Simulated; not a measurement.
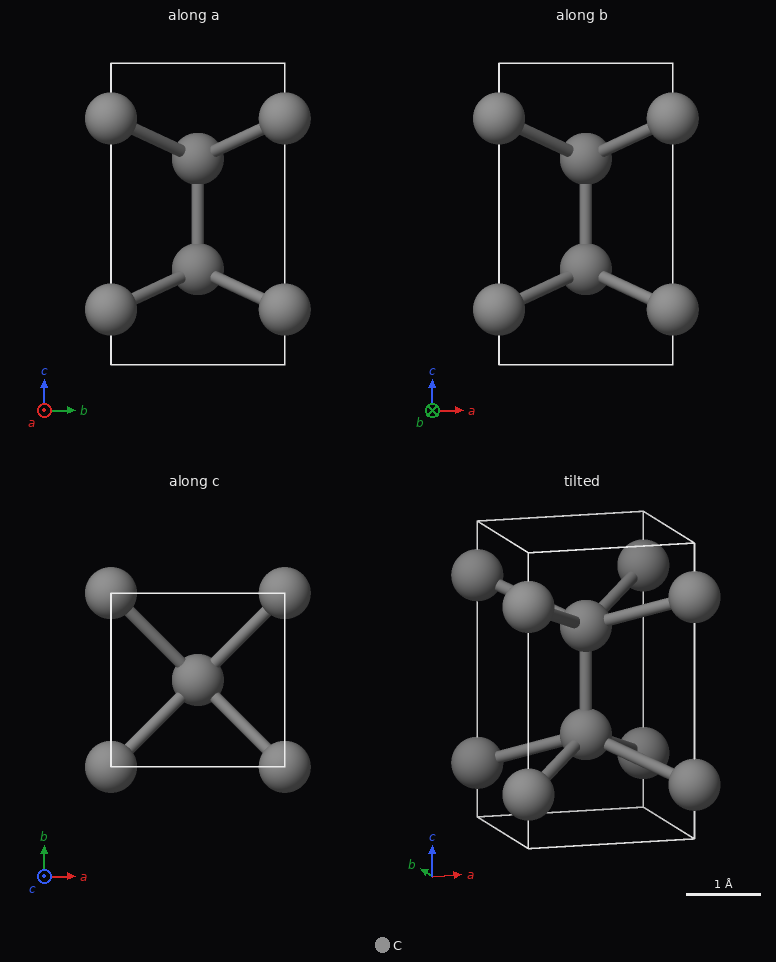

This ball-and-stick model is shown along the a axis, along the b axis, along the c axis and slightly off an axis. Lines trace the edges of the conventional unit cell.

Lattice parameters: a = 2.3652 Å, b = 2.3652 Å, c = 4.1032 Å, α = 90.000°, β = 90.000°, γ = 90.000°.

### Write the structure as a CIF in P1 with every atom of the cell, with free fractional coordinates to two decimals.

```cif
data_structure
_symmetry_space_group_name_H-M 'P 1'
_symmetry_Int_Tables_number 1
_cell_length_a 2.3652
_cell_length_b 2.3652
_cell_length_c 4.1032
_cell_angle_alpha 90.000
_cell_angle_beta 90.000
_cell_angle_gamma 90.000
_cell_volume 22.95
loop_
_atom_site_label
_atom_site_type_symbol
_atom_site_fract_x
_atom_site_fract_y
_atom_site_fract_z
_atom_site_occupancy
C1 C 0.50 0.50 0.32 1
C2 C 0.00 0.00 0.18 1
C3 C 0.00 0.00 0.82 1
C4 C 0.50 0.50 0.68 1
```

The structure was taken from a structure type filled with this element by a generator (whether the element takes this form wasn't checked). This is the structure after a relaxation with DFT PBE, scalar-relativistic, plane waves, PAW.

Time and hardware: the PBE cell relaxation behind this (2 atoms in its input) took 1.7 min of wall time on one thread of Arm Neoverse V1, with a peak memory of 0.61 GiB. The command was `dft run input.yaml --threads 1 --pin off --max-ram 2560MiB --backend cpu --events-out ev --progress --plain --runs-dir out`. The host was shared, and the program was a development build.
